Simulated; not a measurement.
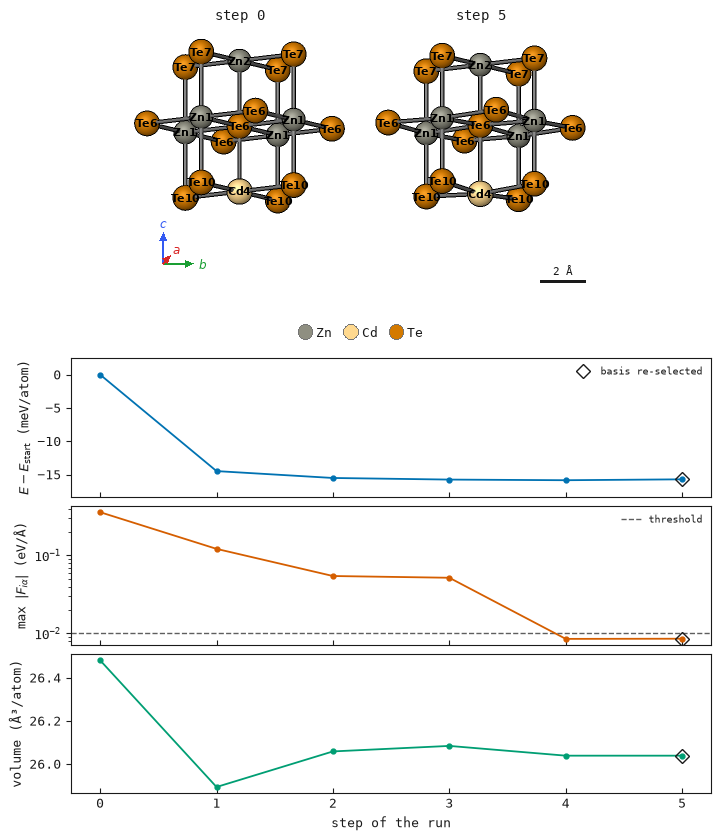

First and last geometry of a relaxation of a crystal of Zn₃Cd₂Te₅ (a generated structure, set up in I4/mmm), with the history of the run. Style: ball-and-stick. Shown: the atoms within 5.0 Å of the atom that moves most (axes of the conventional cell (2 times the calculation's cell)), from a free direction. Lengths and directions refer to the drawn axes.

All numbers below come from an electronic-structure code, DFT PBE, scalar-relativistic, plane waves, PAW. Set-up: plane-wave cutoff 420 eV; k-point mesh 12 × 12 × 12; occupations gaussian; smearing width 0.1 eV; no spin polarisation; cell and atoms relaxed; force threshold 0.01 eV/Å; at most 80 steps.

Q: Did the run converge, and what did it change?

A: It converged. After 4 accepted moves (5 points after the start) the energy has fallen by 15.7 meV per atom. The largest force component goes from 0.36 to 0.0086 eV/Å. The pressure goes from −0.68 to 0.03 GPa. At 1 point the geometry stayed and the basis and grid were re-selected for the new cell (energy shift of 0.1 meV per atom at most each time). The largest moves relative to the cell, 0.19 Å, are those of Te6 and Te8. Te6 goes along +c. Largest moves by element: Te 0.19 Å, Zn 0.10 Å, Cd 0.01 Å. The volume changes by −1.7 %, with a = b 4.215 → 4.206 Å (−0.2 %), c 29.807 → 29.440 Å (−1.2 %). Some distances before and after: Zn2–Te6 2.981 → 2.756 Å, Cd4–Te6 2.981 → 3.127 Å, Zn1–Te7 2.981 → 2.841 Å, Zn1–Te10 2.981 → 2.875 Å. Bond angles that change, for instance: Te6–Zn1–Te6 180.0° → 176.7°, Zn1–Te6–Zn1 180.0° → 176.7°. The space group stays I4/mmm (No. 139).

Time and hardware: the PBE cell relaxation behind this (10 atoms in its input) took 16 min (wall time) on 4 threads of Intel Xeon at 2.5 GHz (Skylake/Cascade Lake), with a peak memory of 2.8 GiB. Command: `dft run input.yaml --threads 4 --pin off --max-ram 8192MiB --backend cpu --events-out ev --progress --plain --runs-dir out`. The host was shared with other jobs. The program was a development build.
